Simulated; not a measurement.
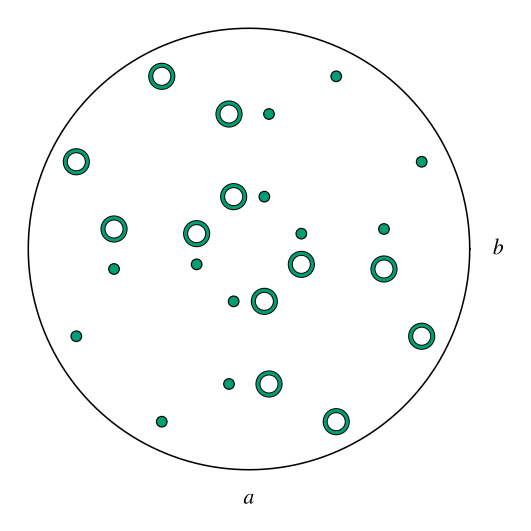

Stereographic projection: filled dots lie in the upper hemisphere, open rings in the lower. The c axis points at the viewer. The poles are all faces of one general form. Computed from the symmetry operations of a computed or model structure of composition InSb, which need not be its known form.

> Which point group is this?

-43m (Td), order 24, cubic system: three −4 axes, four threefold axes, six mirror planes.

> Which physical properties does it allow?

It is not centrosymmetric; not polar, but piezoelectricity is allowed; it is not chiral.

The PBE single point behind this (2 atoms in its input) needed 1.4 s on 2 threads (processor not recorded). The program was a development build.
